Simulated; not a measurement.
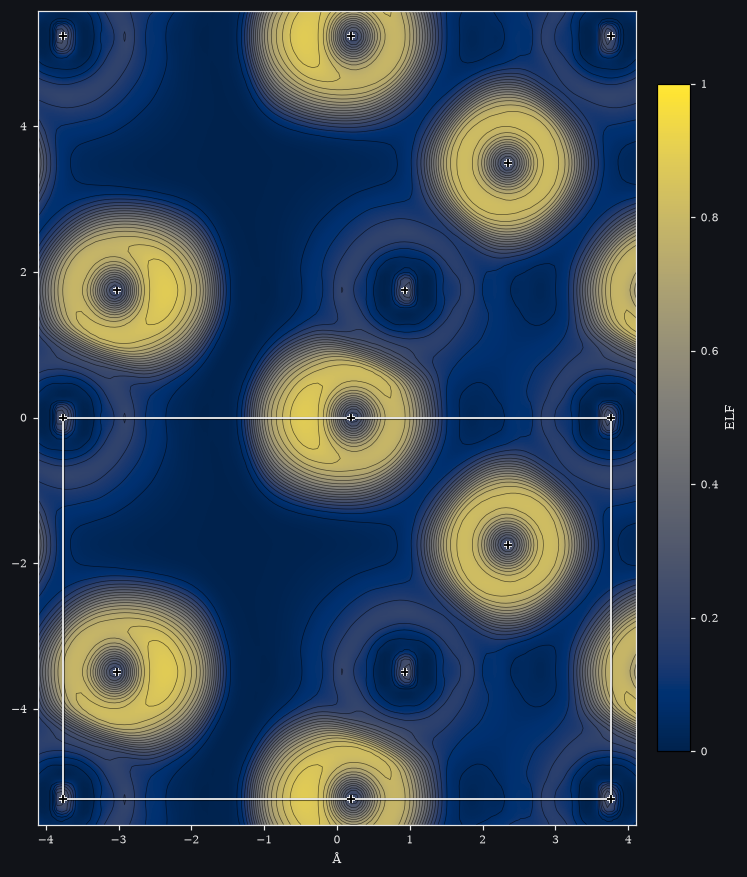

The electron localisation function on a plane through atoms (crosses mark nuclei in the plane).

Computed with DFT, PBE, PAW with the program's default frozen-core files, scalar-relativistic.

Candidates:
A. CuO, a = 3.15 Å, b = 3.15 Å, c = 5.39 Å, α = 90.00°, β = 90.00°, γ = 120.00°. Space group P6₃mc; computed without spin polarisation.
B. Ga2O3, a = 3.02 Å, b = 3.02 Å, c = 7.52 Å, α = 90.00°, β = 90.00°, γ = 120.00°. Space group P-3m1.
C. CdO, a = 3.67 Å, b = 3.67 Å, c = 5.80 Å, α = 90.00°, β = 90.00°, γ = 120.00°. Space group P6₃mc.

**Which system is this?**

Candidate B: Ga2O3 on the (110) plane of the conventional cell, which holds Ga and O. Ga–O (1.90 Å): the ELF peaks at about 0.85 in the valence shell of O, 0.6 Å from its nucleus, and is about 0.40 at the midpoint.

Time and hardware: 3 timed runs behind this (inputs of 4 to 5 atoms) needed 22 to 61 s of wall time each, on 1 to 2 threads of AMD EPYC 7R43 (Zen 3) or Intel Xeon 6975P-C (Granite Rapids). The hosts were shared, so the times are rough. The program was a development build.
